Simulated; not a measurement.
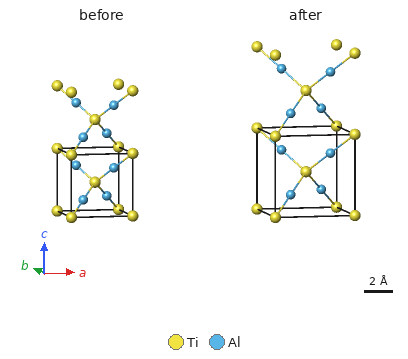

The structure of crystalline TiAl$_{2}$ (built on the cuprite_224 type) (coarse preliminary run) before (left) and after (right) a relaxation, at one scale.

A ball-and-stick model of the cell of the calculation, repeated 1 × 1 × 2 with one cell outlined, seen slightly off an axis.

Case: cuprite type (Pn-3m, No. 224).

All numbers below come from an electronic-structure code, DFT PBE, scalar-relativistic, plane waves, PAW.

Input
```yaml
crystal:
  lattice:
    - [4.6441846709, 0.0, 0.0]
    - [0.0, 4.6441846709, 0.0]
    - [0.0, 0.0, 4.6441846709]
  atoms:
    - { symbol: Ti, position: [0.0, 0.0, 0.0] }
    - { symbol: Ti, position: [0.5, 0.5, 0.5] }
    - { symbol: Al, position: [0.25, 0.25, 0.25] }
    - { symbol: Al, position: [0.25, 0.75, 0.75] }
    - { symbol: Al, position: [0.75, 0.75, 0.25] }
    - { symbol: Al, position: [0.75, 0.25, 0.75] }
basis:
  ecutwfc: 420
kpoints:
  mp_grid: { grid: [4, 4, 4] }
hamiltonian:
  xc: pbe
scf:
  occupations: { method: gaussian, width: 0.1 }
  lower_state_search: "off"
output:
  forces: true
  stress: true
  eigenvalues: true
relax:
  adjacent_minimum: "off"
  f_tol: 0.04
  max_steps: 70
  cell: { stress_tol: 0.4 }
```

Launched with:
```bash
dft run input.yaml --threads 1 --pin off --max-ram 2560MiB --backend cpu --events-out ev --progress --plain --runs-dir out
```

Question: What changed between the two?

Answer: The atoms keep their places relative to the cell (all moves are under 0.005 Å). Cell: a = b = c 4.644 → 6.021 Å (+29.6 %). Volume +117.9 %. Among the contacts that change: Ti1–Al3 2.011 → 2.607 Å. The space group stays Pn-3m (No. 224). After 8 accepted moves (10 points after the start) the energy has fallen by 2095 meV per atom. All forces vanish by symmetry, so only the cell relaxes. Pressure: 54.91 GPa at the start and −0.01 GPa at the end. The SCF was repeated twice at an unchanged geometry on a basis and grid sized afresh for the cell, which shifted the energy by 149 meV per atom at most. Cost: 16 s on 1 thread of Intel(R) Xeon(R) 6975P-C (Granite Rapids), on a shared host, peak memory 0.47 GiB.
